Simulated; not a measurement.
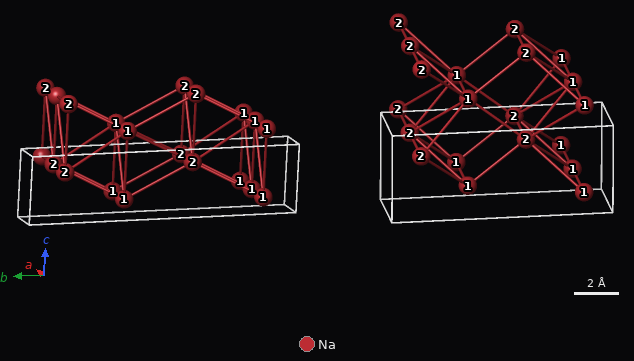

Two geometries of a crystal of Na (built on the Ga_15 type), drawn at one scale. One is the start of a relaxation, the other its converged end. The picture is a ball-and-stick view of the conventional cell (2 times the calculation's cell), repeated 2 × 1 × 2 with one cell outlined, seen from a free direction. Lengths and directions refer to the drawn axes.

The calculation used DFT PBE, scalar-relativistic, plane waves, PAW. Set-up: plane-wave cutoff 420 eV; k-point mesh 16 × 16 × 14; occupations gaussian; smearing width 0.1 eV; no spin polarisation; cell and atoms relaxed; force threshold 0.01 eV/Å; at most 80 steps.

**Which one is relaxed?**

The left one is the relaxed one. Case: Ga type (C2/c, No. 15). After 14 accepted moves (16 points after the start) the energy has fallen by 53.0 meV per atom. Largest force component: 0.045 eV/Å at the start, 0.0019 eV/Å at the end. Pressure: 0.08 GPa at the start and 0.01 GPa at the end. At 2 points the geometry stayed and the basis and grid were re-selected for the new cell (energy shift of 4.8 meV per atom at most each time). The largest moves relative to the cell, 0.071 Å, are those of Na1 and Na2. Na1 goes along −b. The volume changes by −2.3 %, with a 3.513 → 3.615 Å (+2.9 %), b 10.227 → 12.343 Å (+20.7 %), c 4.232 → 3.772 Å (−10.9 %), β 92.0° → 118.2°. Some distances before and after: Na1–Na1 5.403 → 3.797 Å, Na1–Na2 3.708 → 4.418 Å, Na1–Na1 (another image) 4.232 → 3.772 Å, Na1–Na2 (another image) 3.414 → 3.622 Å. Among the angles between lasting bonds that change: Na2–Na1–Na2 96.0° → 63.3°, Na2–Na1–Na2 100.1° → 125.3°, Na2–Na1–Na2 76.6° → 62.7°. The space group, which depends on the tolerance, stays C2/c (No. 15).

Cost: the PBE cell relaxation behind this (2 atoms in its input) took 10 min of wall time on one thread (processor not recorded). The program was a development build.
